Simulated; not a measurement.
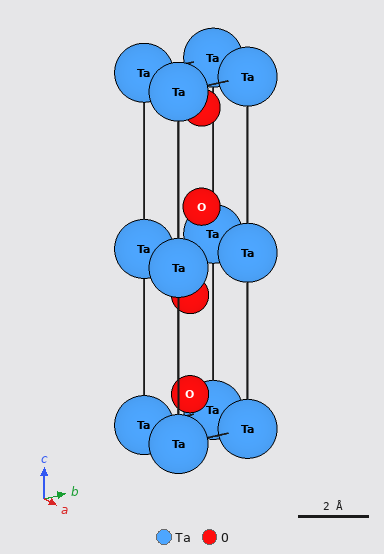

Figure: spheres-only view slightly off an axis. The outline marks the simulation cell.

The calculation's input:
```yaml
crystal:
  lattice:
    - [3.0252752616, 0.0, 0.0]
    - [-1.5126376308, 2.61996523, 0.0]
    - [0.0, 0.0, 10.2971663041]
  atoms:
    - { symbol: Ta, position: [0.0, 0.0, 0.0] }
    - { symbol: Ta, position: [0.0, 0.0, 0.5] }
    - { symbol: O, position: [0.3333333333, 0.6666666667, 0.890729457] }
    - { symbol: O, position: [0.6666666667, 0.3333333333, 0.109270543] }
    - { symbol: O, position: [0.3333333333, 0.6666666667, 0.609270543] }
    - { symbol: O, position: [0.6666666667, 0.3333333333, 0.390729457] }
basis:
  ecutwfc: 420
kpoints:
  mp_grid: { grid: [15, 15, 4] }
  band_path:
    path:
      - [[0.0, 0.0, 0.0], [0.5, 0.0, 0.0], [0.33333333, 0.33333333, 0.0], [0.0, 0.0, 0.0], [0.0, 0.0, 0.5], [0.5, 0.0, 0.5], [0.33333333, 0.33333333, 0.5], [0.0, 0.0, 0.5]]
      - [[0.5, 0.0, 0.5], [0.5, 0.0, 0.0]]
      - [[0.33333333, 0.33333333, 0.5], [0.33333333, 0.33333333, 0.0]]
    npoints: 14
hamiltonian:
  xc: pbe
  dispersion: d3bj
scf:
  occupations: { method: gaussian, width: 0.1 }
  n_extra_bands: 15
output:
  forces: true
  stress: true
  eigenvalues: true
  populations: true
  dos: { projected: true, de: 0.02, nscf_kmesh: { grid: [18, 18, 5] } }
  bader: true
  write_density: true
  write_potential: true
  elf: true
  volumetric_format: npy
```
Run as:
```sh
dft run input.yaml --threads 1 --pin off --max-ram 2048MiB --backend cpu --events-out ev --progress --plain --runs-dir out
```

Results below were computed with an electronic-structure code, DFT PBE+D3(BJ), scalar-relativistic, plane waves, PAW; the settings were a basis cut at 420 eV, a 15×15×4 grid in reciprocal space, Gaussian smearing of 0.1 eV, no spin polarisation.

### List the Bader charges.

Ta +2.43 e; O -1.22 e.

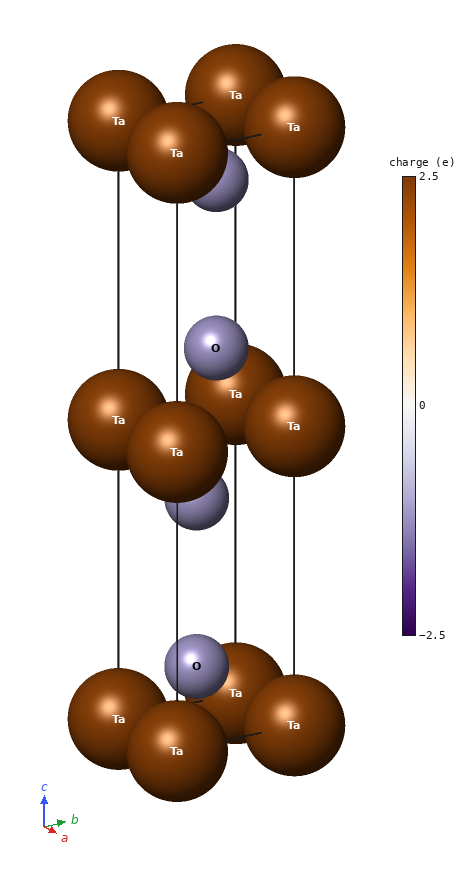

The atoms coloured by those charges.

The model was built from a structure type filled with these elements by a generator (whether the compound takes this form wasn't checked). Earlier steps of the study may have refined or changed the cell and positions. The program was used for an electronic-structure calculation on it.

The PBE+D3(BJ) single point behind this (6 atoms in its input) took 65 s of wall time on one thread of Intel Xeon 6975P-C (Granite Rapids), with a peak memory of 0.58 GiB. The host was shared, and the program was a development build.
